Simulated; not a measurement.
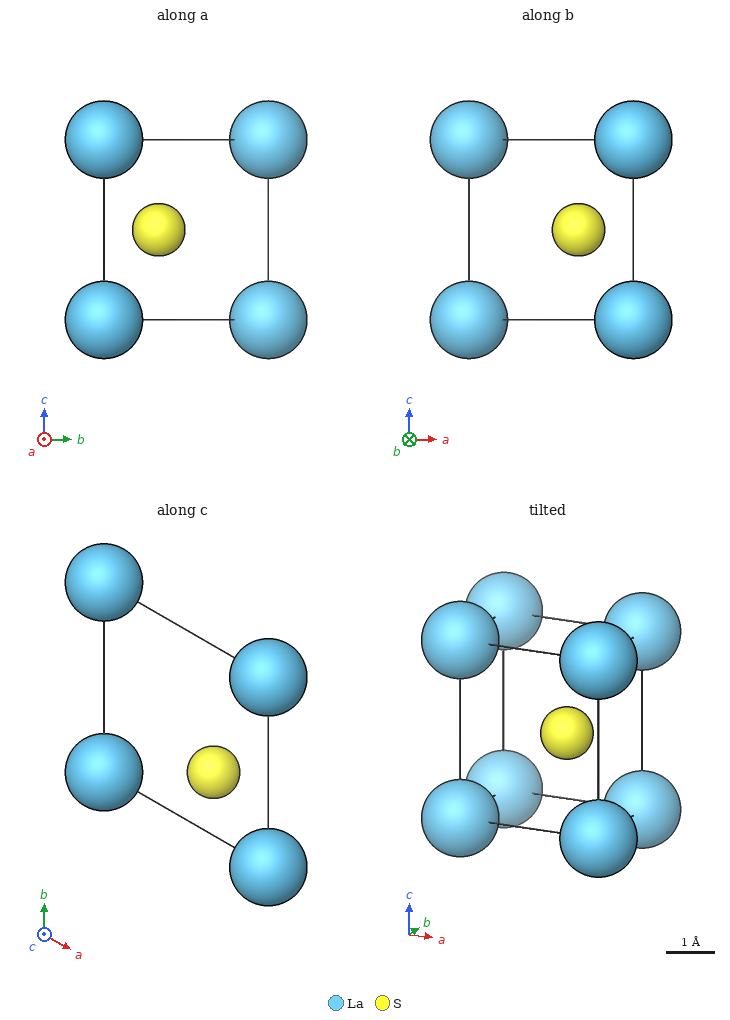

Spheres-only representation of a periodic structure, projected along the a axis, along the b axis, along the c axis and slightly off an axis. The edges of the conventional unit cell are marked.

Lattice parameters: a = 3.9781 Å, b = 3.9781 Å, c = 3.7783 Å, α = 90.000°, β = 90.000°, γ = 120.000°.

> Set out the cell and atoms as a CIF with its space group and independent sites.

```cif
data_structure
_symmetry_space_group_name_H-M 'P -6 m 2'
_symmetry_Int_Tables_number 187
_cell_length_a 3.9781
_cell_length_b 3.9781
_cell_length_c 3.7783
_cell_angle_alpha 90.000
_cell_angle_beta 90.000
_cell_angle_gamma 120.000
_cell_volume 51.78
loop_
_atom_site_label
_atom_site_type_symbol
_atom_site_symmetry_multiplicity
_atom_site_Wyckoff_symbol
_atom_site_fract_x
_atom_site_fract_y
_atom_site_fract_z
_atom_site_occupancy
La1 La 1 a 0.0000 0.0000 0.0000 1
S1 S 1 f 0.6667 0.3333 0.5000 1
```

It derives from a structure type filled with these elements by a generator (whether the compound takes this form wasn't checked). The geometry comes from a coarse first relaxation with DFT PBE, scalar-relativistic, plane waves, PAW.

The PBE cell relaxation behind this (2 atoms in its input) took 6.5 s of wall time on 2 threads of Arm Neoverse V2, with a peak memory of 0.33 GiB. Launch command: `dft run input.yaml --threads 2 --pin off --max-ram 2662MiB --backend cpu --events-out ev --progress --plain --runs-dir out`. The host was shared, and the program was a development build.
